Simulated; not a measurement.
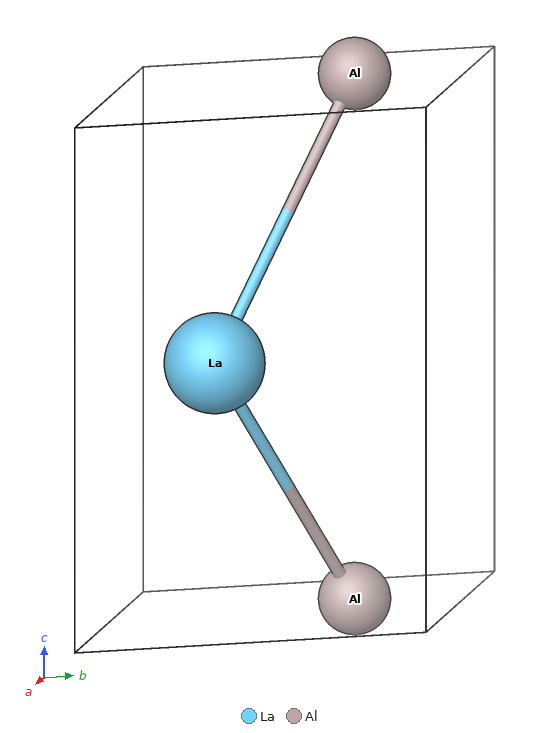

The crystal in a ball-and-stick representation, seen slightly off an axis. The edges of the conventional unit cell are marked. Cell: a = 3.58 Å, b = 3.58 Å, c = 5.11 Å, α = 90.00°, β = 90.00°, γ = 120.00°.

The cell started as a structure type filled with these elements by a generator (whether the compound takes this form wasn't checked). Earlier steps of the study may have refined or changed the cell and positions. The program was used for an electronic-structure calculation on it.

State composition, symmetry and coordination.

Composition: LaAl. It belongs to space group P-6m2 (No. 187) and has a primitive hexagonal lattice. In the cell are 1 La, 1 Al, which makes 1 formula unit. Each La has six La and six Al in a distorted anticuboctahedral arrangement (about 3.6 Å to La, 3.3 Å to Al). Al bonds to six La at about 3.3 Å. The bonds build a three-dimensional framework.

Setup: unnamed code, DFT PBE, scalar-relativistic, plane waves, PAW; a plane-wave cutoff of 420 eV, an 18×18×10 grid in reciprocal space, Gaussian smearing of 0.1 eV, no spin polarisation.

Is the electronic structure metallic or gapped?

No gap: in this calculation bands cross the Fermi level.

State the Bader charges by element.

La +0.67 e; Al -0.67 e.

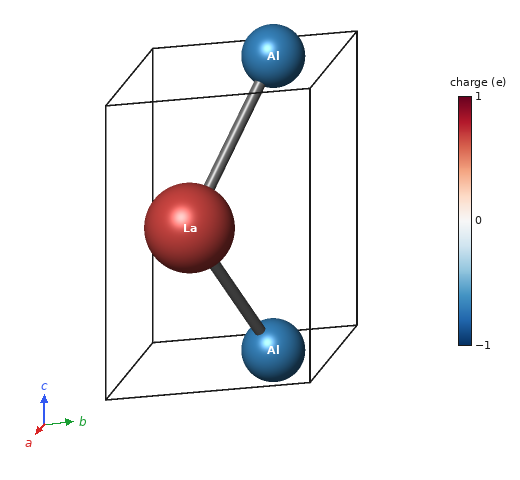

The atoms coloured by those charges. The run's cell of 2 atoms is drawn.

Does the calculation find this structure at rest?

Yes. All forces vanish to within 0.01 eV/Å. The pressure is 0.0 GPa, close to zero.

The PBE single point behind this (2 atoms in its input) took 36 s of wall time on one thread of Arm Neoverse V2, with a peak memory of 0.47 GiB. Launch command: `dft run input.yaml --threads 1 --pin off --max-ram 2560MiB --backend cpu --events-out ev --progress --plain --runs-dir out`. The host was shared, so the time is rough. The program was a development build.
